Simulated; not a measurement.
## Two runs on ScAl₅

System: ScAl₅ (P-6m2, 6 atoms in the cell).
Method of run 1: DFT PBE, scalar-relativistic, plane waves, PAW, spin-polarised.

The structure was made by a generator, so it may or may not be a known phase. Text and figures count atoms from 1; the logs count them from 0 in places.

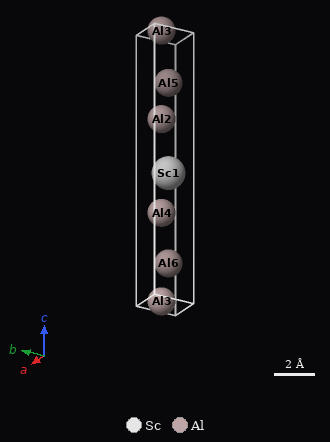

Fig. 1: The structure as given in the input (spheres-only view of the cell of the calculation, seen at an oblique angle; atoms are numbered from 1 in the order of the input). An atom can appear more than once, as a periodic image.

**Input, run 1**
```yaml
crystal:
  lattice:
    - [2.9669440791, 0.0, 0.0]
    - [-1.4834720396, 2.5694489441, 0.0]
    - [0.0, 0.0, 14.0915215609]
  atoms:
    - { symbol: Sc, position: [0.6666666667, 0.3333333333, 0.5], spin: 1.0 }
    - { symbol: Al, position: [0.3333333333, 0.6666666667, 0.6729645468] }
    - { symbol: Al, position: [0.3333333333, 0.6666666667, 0.0] }
    - { symbol: Al, position: [0.3333333333, 0.6666666667, 0.3270354532] }
    - { symbol: Al, position: [0.6666666667, 0.3333333333, 0.8332817075] }
    - { symbol: Al, position: [0.6666666667, 0.3333333333, 0.1667182925] }
basis:
  ecutwfc: 420
kpoints:
  mp_grid: { grid: [6, 6, 2] }
hamiltonian:
  xc: pbe
scf:
  occupations: { method: gaussian, width: 0.1 }
  lower_state_search: "off"
output:
  forces: true
  stress: true
  eigenvalues: true
  populations: true
magnetization:
  spin_polarized: true
```

Launched with:
```bash
dft run input.yaml --threads 1 --pin off --max-ram 2560MiB --backend cpu --events-out ev --progress --plain --runs-dir out
```

Hardware: 1 thread of AMD EPYC (Zen 3), 189 GiB of memory available, shared host.

**Output, shortened to warnings, some set-up lines, iterations and results (run 1)**
```
WARN: the starting moments were not kept: the SCF closed with an absolute magnetisation of 9.6e-6 μB, where they sum to 1 μB in size (1 site). That is at most 0.1 of that sum. Measured as dr2_m measures the in/out step, that magnetisation stands 6.2e-12 eV from none, at or under the dr2_threshold of 1.0e-7 eV: it is no larger than a step whose dr2_m would equal this threshold. The system may hold …
Basis set: ecut = 420 eV, 2027 PW (Γ), exchange–correlation on 40×40×192 points (8 copies of the dense FFT grid, shifted against one another)
Symmetry: 12 space group operations
k-points: 14 of 72 (time reversal used)
Initial density: superposition of atomic densities (chi_scale 0.1, normalization cell)
[...]
SCF iter   1: F=—  HF=-4824.360622 eV  |F-HF|=—  |Δ(HF+E_count)|=         —  Δρ=3.05e-2 (↑1.81e-2 ↓3.05e-2)  dr2=2.00e1  dr2_m=3.27e-1  M=0.364 μB ∫|m|=0.425 μB  β_m=0.30  …
SCF iter   2: F=—  HF=-4823.884565 eV  |F-HF|=—  |Δ(HF+E_count)|=   4.76e-1  Δρ=1.79e-2 (↑1.79e-2 ↓1.73e-2)  dr2=4.73e0  dr2_m=1.98e-1  M=0.300 μB ∫|m|=0.359 μB  β_m=0.30  …
SCF iter   3: F=—  HF=-4823.662737 eV  |F-HF|=—  |Δ(HF+E_count)|=   2.22e-1  Δρ=1.26e-2 (↑1.22e-2 ↓1.26e-2)  dr2=4.12e-1  dr2_m=1.26e-1  M=0.221 μB ∫|m|=0.255 μB  β_m=0.30  …
SCF iter   4: F=—  HF=-4823.820978 eV  |F-HF|=—  |Δ(HF+E_count)|=   1.58e-1  Δρ=1.26e-2 (↑7.37e-3 ↓1.26e-2)  dr2=5.89e0  dr2_m=6.44e-2  M=0.199 μB ∫|m|=0.248 μB  β_m=0.30  …
SCF iter   5: F=—  HF=-4823.605250 eV  |F-HF|=—  |Δ(HF+E_count)|=   2.16e-1  Δρ=7.17e-3 (↑6.09e-3 ↓7.17e-3)  dr2=1.98e-2  dr2_m=4.28e-2  M=0.141 μB ∫|m|=0.179 μB  β_m=0.30  …
[... 15 lines ...]
SCF iter  21: F=-4823.628551 eV  HF=-4823.628551 eV  |F-HF|=5.68e-9  |Δ(HF+E_count)|=   1.72e-7  Δρ=1.63e-6 (↑1.63e-6 ↓1.57e-6)  dr2=1.49e-8  dr2_m=2.38e-9  M=-0.000 μB …
SCF iter  22: F=-4823.628551 eV  HF=-4823.628551 eV  |F-HF|=9.42e-8  |Δ(HF+E_count)|=   1.77e-8  Δρ=1.24e-6 (↑1.24e-6 ↓1.20e-6)  dr2=9.72e-8  dr2_m=3.95e-10  M=-0.000 μB …
SCF iter  23: F=-4823.628551 eV  HF=-4823.628551 eV  |F-HF|=1.40e-9  |Δ(HF+E_count)|=   2.03e-9  Δρ=4.24e-7 (↑4.24e-7 ↓4.24e-7)  dr2=2.01e-9  dr2_m=1.54e-10  M=-0.000 μB …
SCF iter  24: F=-4823.628551 eV  HF=-4823.628551 eV  |F-HF|=3.09e-11  |Δ(HF+E_count)|=  8.84e-10  Δρ=1.29e-7 (↑1.29e-7 ↓1.23e-7)  dr2=8.84e-11  dr2_m=1.37e-11  M=0.000 μB …
SCF 1 converged in 24 iterations: F = -4823.628551 eV  dr2 = 8.84e-11
SCF converged after 24 iterations
Magnetization: 0.0000 μB (13.0000 up, 13.0000 down)
Absolute magnetization: 0.0000 μB (∫|ρ↑−ρ↓|, with the PAW one-centre terms)
Spin contamination: 0.0000 ħ² per cell (⟨S²⟩ above its minimum at these occupations)
Per-site moments (μB) at R_I (Å): [(1.349893016148994e-6, 1.2238644326267432), (-2.1926481176400193e-7, 1.1694824376953596), (4.553603789241605e-8, 1.1993419306228186), (-2.1926481178810714e-7, 1.1694824376953596), (1.3051544696013125e-7, 1.1694824376953596), (1.3051544707884146e-7, …
Free energy (F): -4823.628551 eV
Harris-Foulkes:  -4823.628551 eV  (|F-HF|=3.09e-11)
Internal energy: -4823.615143 eV  (E = F + TS)
E sigma→0 (E₀):  -4823.621847 eV
Entropy (-TS):   -0.013409 eV (-2.235 meV/atom)
Fermi energy:    8.182563 eV
--- Per-component energies (eV) ---
  E_band       = -119.148324
  E_kinetic    = 373.731152
  E_local      = -2045.871472  (includes V_loc(G=0)·N_el)
  E_nonlocal   = 136.036148
  E_hartree    = 912.561202
  E_xc         = -302.371853
  E_vxc        = -273.144918  (∫ρ·V_xc dr)
  E_paw        = -3292.484519  (= ΣΔE_a)
  E_vpaw       = -135.021390  (= ΣTr[D̂ρ^β])
  E_aug_tail   = 0.000000  (compensation charges beyond the density's cutoff)
  E_ewald      = -605.215801
  E_smearing   = -0.013409  (= −TS)
  E_closure    = 0.000000  (closes the sum)
  Σ components = -4823.628551   (vs F -4823.628551, Δ=0.00e0)
--- Forces (eV/Å), atoms counted from 1 ---
  atom   1  Sc     0.00000000     0.00000000     0.00000000
  atom   2  Al     0.00000000     0.00000000     0.00274439
  atom   3  Al     0.00000000     0.00000000     0.00000000
  atom   4  Al     0.00000000     0.00000000    -0.00274439
  atom   5  Al    -0.00000000    -0.00000000     0.00385342
  atom   6  Al    -0.00000000    -0.00000000    -0.00385342
  max |Σ_I F_I| component: 3.70e-17 eV/Å
--- Stress (GPa, compression-positive) ---
        0.125799       0.000000       0.000000
        0.000000       0.125799       0.000000
        0.000000       0.000000       0.080981
  P = ⅓ Tr σ = 0.1109 GPa (1.109 kbar)
--- Löwdin populations: 6 sites ---
  site symbol       q [e]    m [muB]
     0     Sc     10.6032     0.0000
     1     Al      3.1295    -0.0000
     2     Al      2.9532     0.0000
     3     Al      3.1295    -0.0000
     4     Al      2.9602     0.0000
     5     Al      2.9602     0.0000
  spilling = 0.010168 (of n_electrons = 26.000000)
```

The input of run 2 differs as follows (lines with − go, lines with + come):
```diff
-    - [2.9669440791, 0.0, 0.0]
-    - [-1.4834720396, 2.5694489441, 0.0]
-    - [0.0, 0.0, 14.0915215609]
+    - [2.81890849, 0.0, 0.0]
+    - [-1.40945424, 2.44124636, 0.0]
+    - [0.0, 0.0, 14.03090821]
-    - { symbol: Sc, position: [0.6666666667, 0.3333333333, 0.5], spin: 1.0 }
-    - { symbol: Al, position: [0.3333333333, 0.6666666667, 0.6729645468] }
-    - { symbol: Al, position: [0.3333333333, 0.6666666667, 0.0] }
-    - { symbol: Al, position: [0.3333333333, 0.6666666667, 0.3270354532] }
-    - { symbol: Al, position: [0.6666666667, 0.3333333333, 0.8332817075] }
-    - { symbol: Al, position: [0.6666666667, 0.3333333333, 0.1667182925] }
+    - { symbol: Sc, position: [0.66666667, 0.33333333, 0.5] }
+    - { symbol: Al, position: [0.33333333, 0.66666667, 0.66666667] }
+    - { symbol: Al, position: [0.33333333, 0.66666667, 0.0] }
+    - { symbol: Al, position: [0.33333333, 0.66666667, 0.33333333] }
+    - { symbol: Al, position: [0.66666667, 0.33333333, 0.83333333] }
+    - { symbol: Al, position: [0.66666667, 0.33333333, 0.16666667] }
-  populations: true
-magnetization:
-  spin_polarized: true
```

What does this change do to the results?

With the same functional and potentials, run 2 lies 65.9 meV per atom higher. The pressure goes from 0.11 to 9.41 GPa. The largest force goes from 0.004 to 0.669 eV/Å. The volume per atom goes from 17.90 to 16.09 Å³. The SCF takes 8 iterations against 24. The plane waves at Γ go from 2027 to 1883. On the same kind of shared host run 2 took about 0.21 times as long. The two runs start from different initial densities, which also moves the count.

**Output, shortened to warnings, some set-up lines, iterations and results (run 2)**
```
Basis set: ecut = 420 eV, 1883 PW (Γ), exchange–correlation on 40×40×192 points (8 copies of the dense FFT grid, shifted against one another)
Symmetry: 12 space group operations
k-points: 14 of 72 (time reversal used)
Initial density: superposition of atomic densities (neutral atoms: chi_scale 0, normalization atom), corrected by the library's trained network
[...]
SCF iter   1: F=—  HF=-4823.239694 eV  |F-HF|=—  |Δ(HF+E_count)|=         —  Δρ=4.61e-3  dr2=1.18e-1  ethr=1.77e-3  ⟨swp⟩=5.9  Hψ=1492  notcnv=0
SCF iter   2: F=—  HF=-4823.237523 eV  |F-HF|=—  |Δ(HF+E_count)|=   2.17e-3  Δρ=3.28e-3  dr2=1.12e-1  ethr=4.54e-4  ⟨swp⟩=1.0  Hψ=378  notcnv=0
SCF iter   3: F=—  HF=-4823.240547 eV  |F-HF|=—  |Δ(HF+E_count)|=   3.02e-3  Δρ=2.48e-3  dr2=2.03e-1  ethr=4.31e-4  ⟨swp⟩=1.6  Hψ=282  notcnv=0
SCF iter   4: F=—  HF=-4823.233330 eV  |F-HF|=—  |Δ(HF+E_count)|=   7.22e-3  Δρ=5.26e-4  dr2=5.09e-4  ethr=4.31e-4  ⟨swp⟩=1.4  Hψ=265  notcnv=0
SCF iter   5: F=—  HF=-4823.233300 eV  |F-HF|=—  |Δ(HF+E_count)|=   2.99e-5  Δρ=2.47e-4  dr2=1.92e-4  ethr=1.96e-6  ⟨swp⟩=1.4  Hψ=317  notcnv=0
SCF iter   6: F=—  HF=-4823.233289 eV  |F-HF|=—  |Δ(HF+E_count)|=   1.08e-5  Δρ=1.19e-4  dr2=6.17e-5  ethr=7.39e-7  ⟨swp⟩=1.9  Hψ=321  notcnv=0
SCF iter   7: F=—  HF=-4823.233295 eV  |F-HF|=—  |Δ(HF+E_count)|=   6.08e-6  Δρ=4.14e-5  dr2=1.69e-6  ethr=2.37e-7  ⟨swp⟩=1.4  Hψ=281  notcnv=0
SCF iter   8: F=-4823.233295 eV  HF=-4823.233295 eV  |F-HF|=1.63e-8  |Δ(HF+E_count)|=   1.50e-7  Δρ=9.49e-6  dr2=7.13e-8  ethr=3.85e-10  ⟨swp⟩=5.0  Hψ=1076  notcnv=0
SCF 1 converged in 8 iterations: F = -4823.233295 eV  dr2 = 7.13e-8
SCF converged after 8 iterations
Free energy (F): -4823.233295 eV
Harris-Foulkes:  -4823.233295 eV  (|F-HF|=1.63e-8)
Internal energy: -4823.215219 eV  (E = F + TS)
E sigma→0 (E₀):  -4823.224257 eV
Entropy (-TS):   -0.018076 eV (-3.013 meV/atom)
Fermi energy:    9.325929 eV
--- Per-component energies (eV) ---
  E_band       = -90.005567
  E_kinetic    = 384.507122
  E_local      = -2203.437488  (includes V_loc(G=0)·N_el)
  E_nonlocal   = 138.165599
  E_hartree    = 1003.095884
  E_xc         = -306.598934
  E_vxc        = -278.740944  (∫ρ·V_xc dr)
  E_paw        = -3293.960371  (= ΣΔE_a)
  E_vpaw       = -136.691935  (= ΣTr[D̂ρ^β])
  E_aug_tail   = -0.000001  (compensation charges beyond the density's cutoff)
  E_ewald      = -544.987031
  E_smearing   = -0.018076  (= −TS)
  E_closure    = 0.000000  (closes the sum)
  Σ components = -4823.233295   (vs F -4823.233295, Δ=0.00e0)
--- Forces (eV/Å), atoms counted from 1 ---
  atom   1  Sc    -0.00000000     0.00000000     0.00000000
  atom   2  Al     0.00000000    -0.00000000     0.66883985
  atom   3  Al     0.00000000    -0.00000000    -0.00000000
  atom   4  Al    -0.00000000    -0.00000000    -0.66883985
  atom   5  Al    -0.00000000     0.00000000    -0.20907110
  atom   6  Al    -0.00000000     0.00000000     0.20907110
  max |Σ_I F_I| component: 4.15e-17 eV/Å
--- Stress (GPa, compression-positive) ---
       10.990148       0.000000      -0.000000
        0.000000      10.990148       0.000000
       -0.000000       0.000000       6.263118
  P = ⅓ Tr σ = 9.4145 GPa (94.145 kbar)
```

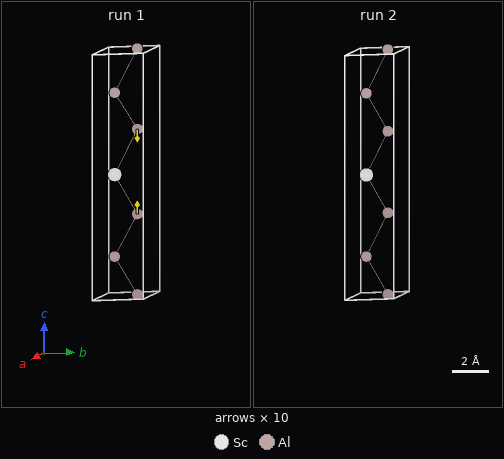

Fig. 2: The two input geometries at one scale (ball-and-stick view of the cell of the calculation, seen slightly off an axis). The yellow arrows on the first give the shifts of the atoms relative to the cell, magnified 10 times. The largest moves relative to the cell, 0.088 Å, are those of Al atoms. Sc stays in place. Cell: a = b 2.967 → 2.819 Å (−5.0 %), c 14.092 → 14.031 Å (−0.4 %). Volume −10.1 %. Among the contacts that change: Sc–Sc 2.967 → 2.819 Å, Al–Al 2.967 → 2.819 Å, Al–Sc 2.979 → 2.849 Å, Al–Al 2.907 → 2.849 Å.

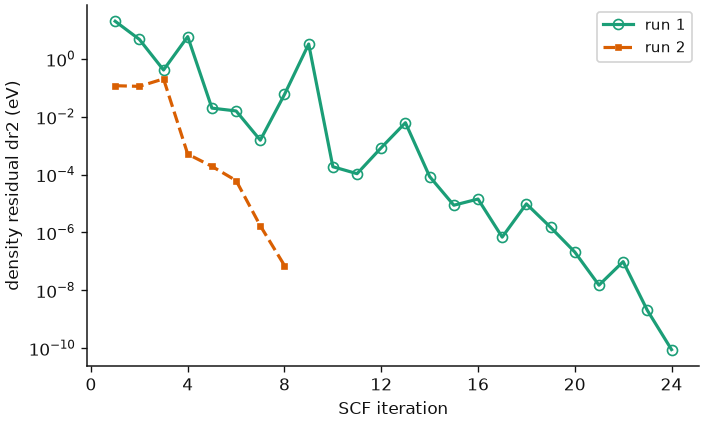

Fig. 3: Convergence of the two runs: density residual dr2 against the SCF iteration. Run 1 takes 24 iterations in all, and run 2 takes 8.

**The two runs side by side**

```csv
quantity,run 1,run 2
outcome,converged,converged
free energy per atom (eV),−803.9381,−803.8722
"energy per atom, smearing taken to zero (eV)",−803.9370,−803.8707
gap on the mesh (eV),0.00,0.00
net moment of the cell (μB),0.00,–
absolute moment of the cell (μB),0.00,–
pressure (GPa),0.11,9.41
volume per atom (Å³),17.90,16.09
largest force (eV/Å),0.004,0.669
SCF iterations,24,8
irreducible k-points,14,14
plane waves at Γ,2027,1883
wall time (shared host),24 s,5 s
```

For run 1: Warnings: starting moments were lost or changed. For run 2: The cell is under a pressure of 9.4 GPa at this level, so it is not at its volume of zero pressure.
